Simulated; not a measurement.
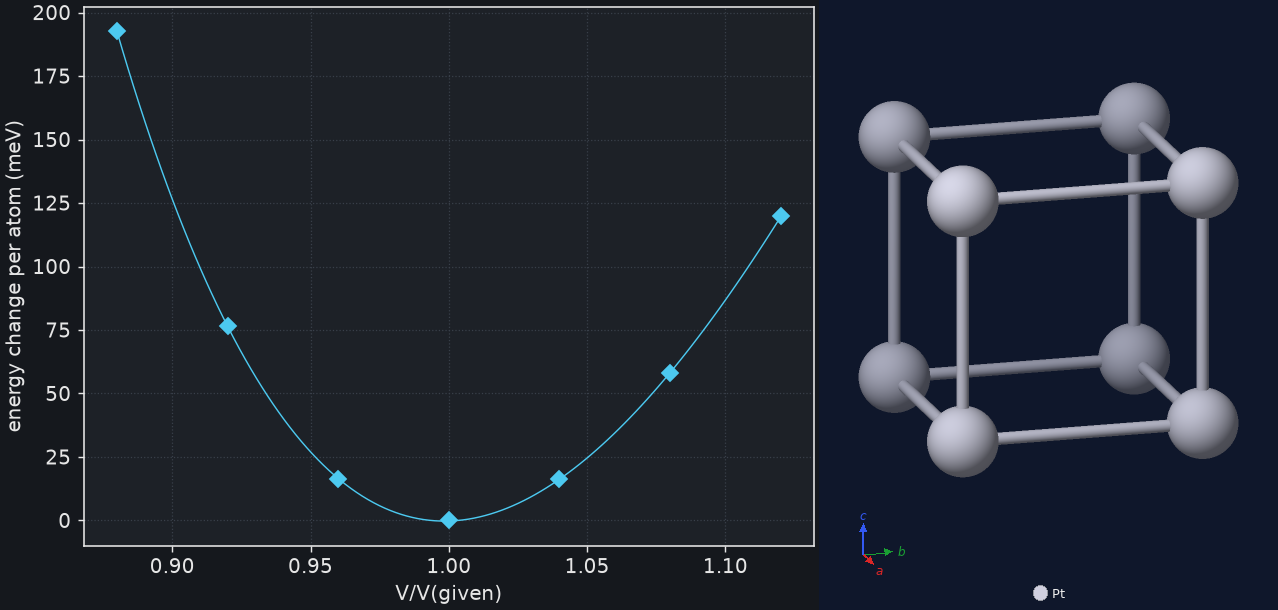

Plotted: energy change per atom against V/V(given) for Pt, space group Pm-3m (No. 221). The conventional cell is drawn beside the plot.

Starting cell:
```xyz
1
Lattice="2.6246 0.0000 0.0000 0.0000 2.6246 0.0000 0.0000 0.0000 2.6246" Properties=species:S:1:pos:R:3 pbc="T T T"
Pt    0.0000    0.0000    0.0000
```

Method: plane-wave DFT, scalar-relativistic PAW made under PBE with cores redone for the functional, no dispersion; the given relaxed cell is scaled uniformly, energy at zero smearing counts from the unscaled cell, pressure at the given Fermi-Dirac smearing is positive in compression. Level: PBE, spin-polarised. The state reached is without moments.

- wave cutoff: 420 eV
- smearing width: 0.05 eV
- k mesh: 13×13×13

V(given) is 18.08 Å³/atom.

From this curve and the settings, what does the calculation give for the pressure at the same points?

The pressure falls from 33.20 GPa at V/V(given) 0.88 to −15.46 GPa at 1.12, and changes sign near 1.00.

| V/V(given) | pressure (GPa) |
| --- | --- |
| 0.88 | 33.20 |
| 0.92 | 19.10 |
| 0.96 | 8.16 |
| 1.00 | −0.22 |
| 1.04 | −6.58 |
| 1.08 | −11.58 |
| 1.12 | −15.46 |

Keep in mind: search for a lower magnetic state is off.

Time and hardware: 7 timed runs behind this (PBE equation of state) took 1.5 to 2.5 s of wall time each (median 1.8 s), on 2 threads of Intel Xeon Platinum 8375C (Ice Lake). Launch command: `dft run input.yaml --threads 2 --pin off --max-ram 6144MiB --backend cpu --events-out ev --progress --plain --runs-dir out`. The hosts were shared with other jobs. The program was a development build.
